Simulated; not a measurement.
# CaS: further runs on a relaxed guess

Method: DFT PBE, scalar-relativistic, plane waves, PAW, unless a step names another level.

### 1 The starting structure

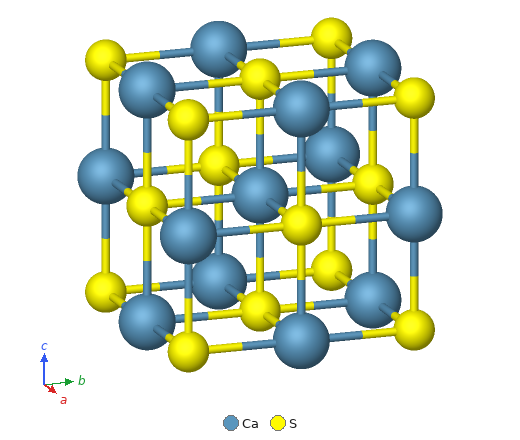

The starting structure, seen slightly off an axis (calcium blue, sulfur yellow). Atoms on the faces are drawn again on the opposite ones. The cell drawn here is the conventional one, which holds 4 of the cells typed in the input.

Coordinates:

```cif
data_structure
_symmetry_space_group_name_H-M 'P 1'
_symmetry_Int_Tables_number 1
_cell_length_a 4.0389
_cell_length_b 4.0389
_cell_length_c 4.0389
_cell_angle_alpha 60.000
_cell_angle_beta 60.000
_cell_angle_gamma 60.000
_cell_volume 46.59
loop_
_atom_site_label
_atom_site_type_symbol
_atom_site_fract_x
_atom_site_fract_y
_atom_site_fract_z
_atom_site_occupancy
Ca1 Ca 0.50000 0.50000 0.50000 1
S1 S 0.00000 0.00000 0.00000 1
```

The cell was relaxed beforehand at this level, starting from a generated guess, and another structure or a mixture of phases may lie lower. At a tolerance of 0.02 Å it has space group Fm-3m (No. 225); it has 23.29 Å³/atom, an uncorrected energy of -2.17 eV/atom over the elements and, on its mesh, gap 2.38 eV.

### 2 Seeking the band edges over the whole zone

Contents of input.yaml:

```yaml
crystal:
  lattice:
    - [0.0, 2.8559026101, 2.8559026101]
    - [2.8559026101, 0.0, 2.8559026101]
    - [2.8559026101, 2.8559026101, 0.0]
  atoms:
    - { symbol: Ca, position: [0.5, 0.5, 0.5] }
    - { symbol: S, position: [0.0, 0.0, 0.0] }
basis:
  ecutwfc: 420
kpoints:
  mp_grid: { grid: [8, 8, 8] }
  band_path: { path: [VBM, CBM], npoints: 2 }
hamiltonian:
  xc: pbe
scf:
  occupations: { method: gaussian, width: 0.02 }
output:
  forces: false
  stress: false
  eigenvalues: true
checkpoint:
  read: start.run
  write: ck
  compress: false
  write_wavefunctions: false
  write_every: 100000
```

The run is started by

```console
$ dft run input.yaml --threads 1 --pin off --max-ram 2048MiB --backend cpu --events-out ev --progress --plain --runs-dir out
```

What time and memory should one allow on 1 thread of Arm Neoverse V1, shared host?

About 2 s, with a peak of 0.26 GiB.
